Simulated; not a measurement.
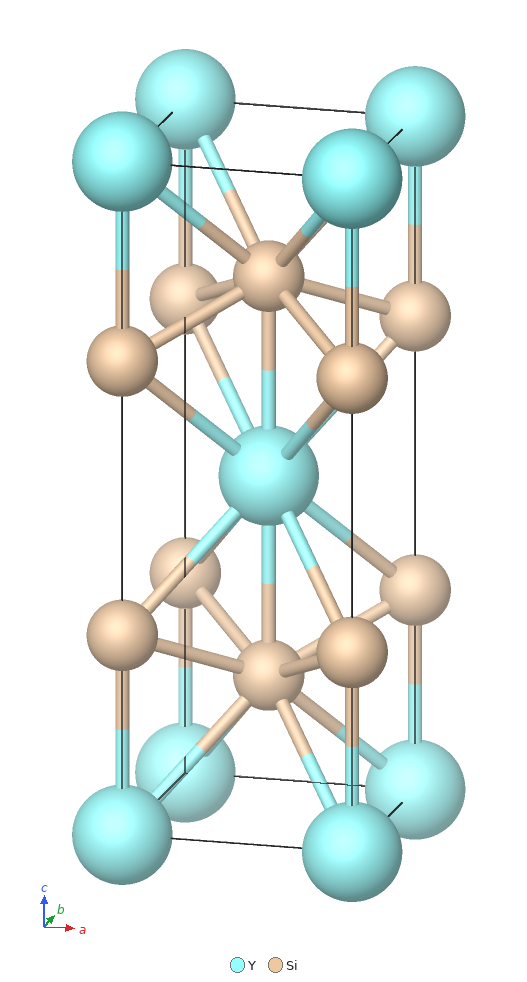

This ball-and-stick model is shown slightly off an axis. The edges of the conventional unit cell are marked.

YSi₂, space group I4/mmm (No. 139), a = 3.393 Å, b = 3.393 Å, c = 9.956 Å, α = 90.00°, β = 90.00°, γ = 90.00°. It derives from a structure type filled with these elements by a generator (whether the compound takes this form wasn't checked). Earlier steps of the study, as a rule a relaxation of our own, may have changed the cell and positions, so they can lie some per cent off the listed ones. A calculation with the program used it as input.

This one geometry was computed with an electronic-structure code (DFT, plane waves, PAW) at four levels of theory: PBE with spin-orbit coupling, r2SCAN, PBEsol and LDA.

**Which level gives the highest pressure at this volume, and what does that say about its equilibrium volume?**

Highest: PBE with spin-orbit coupling (0.0 GPa) and r2SCAN (-0.2 GPa), which points to the largest equilibrium volume. Lowest, with the smallest volume: LDA (-4.7 GPa). Levels within 0.5 GPa of each other can't be told apart.

**How does the band gap change with the level of theory?**

All levels give a metal.

**Collect the results in a table.**

| level | cutoff (eV) | k-mesh of the run's cell | gap (eV) | pressure (GPa) |
| --- | --- | --- | --- | --- |
| PBE with spin-orbit coupling | 420 | 14×14×14 | metal | 0.0 |
| r2SCAN | 500 | 14×14×14 | metal | -0.2 |
| PBEsol | 420 | 14×14×14 | metal | -2.8 |
| LDA | 420 | 14×14×14 | metal | -4.7 |

Gaps are taken on the k-mesh or band path of each run.

Wall times with 3 atoms in the input: PBEsol single point, 5.7 s; LDA single point, 5.7 s; r2SCAN single point, 18 s; PBE single point with spin-orbit coupling, 52 s. They ran on 2 threads of Arm Neoverse V2. Launch command: `dft run input.yaml --threads 2 --pin off --max-ram 2662MiB --backend cpu --events-out ev --progress --plain --runs-dir out`. Each time covers all that its run computed. The hosts were shared with other jobs. The program was a development build.
